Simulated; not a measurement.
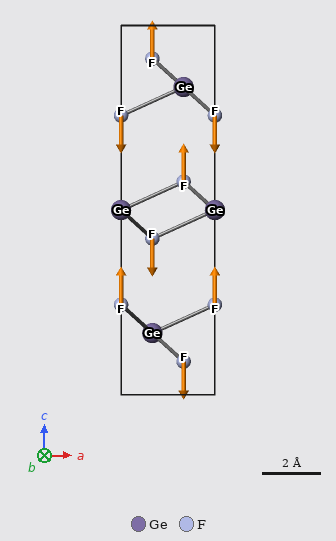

This is a relaxation of crystalline GeF$_{2}$ (a generated structure, set up in R-3m) (coarse preliminary run). The starting structure is drawn; orange arrows show the displacements (the part carried along by the change of the cell is left out), 20 times their true length.

A ball-and-stick model of the conventional cell (3 times the calculation's cell), seen along the b axis. Lengths and directions refer to the drawn axes.

All numbers below come from an electronic-structure code, DFT PBE, scalar-relativistic, plane waves, PAW.

Input file:
```yaml
crystal:
  lattice:
    - [1.87827803, 1.08442433, 4.2670396]
    - [-1.87827803, 1.08442433, 4.2670396]
    - [0.0, -2.16884865, 4.2670396]
  atoms:
    - { symbol: Ge, position: [0.5, 0.5, 0.5] }
    - { symbol: F, position: [0.24373103, 0.24373103, 0.24373103] }
    - { symbol: F, position: [0.75626897, 0.75626897, 0.75626897] }
basis:
  ecutwfc: 420
kpoints:
  mp_grid: { grid: [6, 6, 6] }
hamiltonian:
  xc: pbe
scf:
  occupations: { method: gaussian, width: 0.1 }
  lower_state_search: "off"
output:
  forces: true
  stress: true
  eigenvalues: true
relax:
  adjacent_minimum: "off"
  f_tol: 0.04
  max_steps: 70
  cell: { stress_tol: 0.4 }
```

Run as
```bash
dft run input.yaml --threads 1 --pin off --max-ram 2560MiB --backend cpu --events-out ev --progress --plain --runs-dir out
```

Q: Which element moves most?

A: Fluorine: up to 0.066 Å, against 0.000 Å for germanium.

Q: Describe the change and its energy.

A: The largest moves relative to the cell, 0.066 Å, are those of F2 and F3. F3 goes along −c. Ge stays in place. Cell: a = b 3.757 → 3.890 Å (+3.5 %), c 12.801 → 9.738 Å (−23.9 %). Volume −18.4 %. Near-neighbour distances that change, for instance: Ge1–F2 3.281 → 2.429 Å, Ge1–F2 (another image) 2.383 → 2.389 Å. The space group stays R-3m (No. 166). After 7 accepted moves (8 points after the start) the energy has fallen by 64.7 meV per atom. Largest force component: 0.4 eV/Å at the start, 0.0049 eV/Å at the end. The pressure goes from −5.71 to 0.02 GPa. The SCF was repeated once at an unchanged geometry on a basis and grid sized afresh for the cell, which shifted the energy by 0.1 meV per atom at most. The run took 9.7 s on 1 thread of Intel(R) Xeon(R) 6975P-C (Granite Rapids), with other jobs on the host, peak memory 0.41 GiB.
